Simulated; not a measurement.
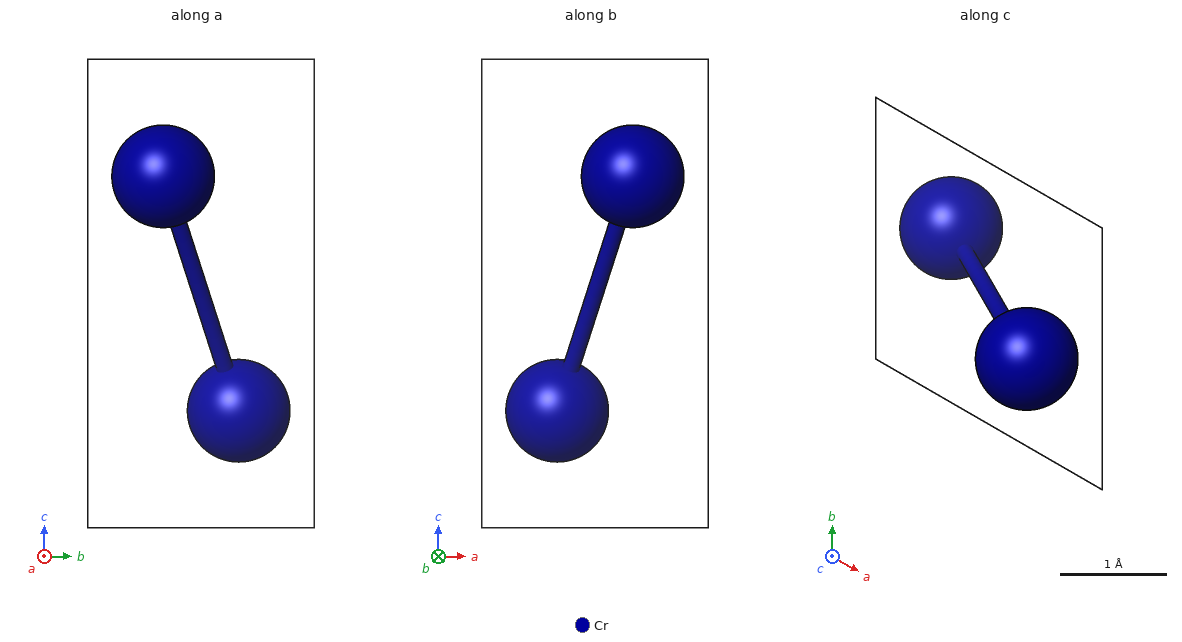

The crystal in a ball-and-stick representation, seen along the a axis, along the b axis and along the c axis. The frame is the conventional unit cell; atoms at its boundary are shown with their periodic copies.

Lattice parameters: a = 2.486 Å, b = 2.486 Å, c = 4.454 Å, α = 90.00°, β = 90.00°, γ = 120.00°.

### Write down what is shown as a table of Wyckoff sites.

Space group P6_3/mmc (No. 194).
```json
{"atom": "Cr", "site": "2c", "x": "0.3333", "y": "0.6667", "z": "0.2500"}
```

Starting structure: a structure type filled with this element by a generator (whether the element takes this form wasn't checked). Earlier steps of the study may have refined or changed the cell and positions. A calculation with the program used it as input.

Time and hardware: the PBE equation of state behind this (2 atoms in its input) needed 38 s (wall time) on one thread of Intel Xeon Platinum 8259CL (Skylake/Cascade Lake). The host was shared, and the program was a development build.
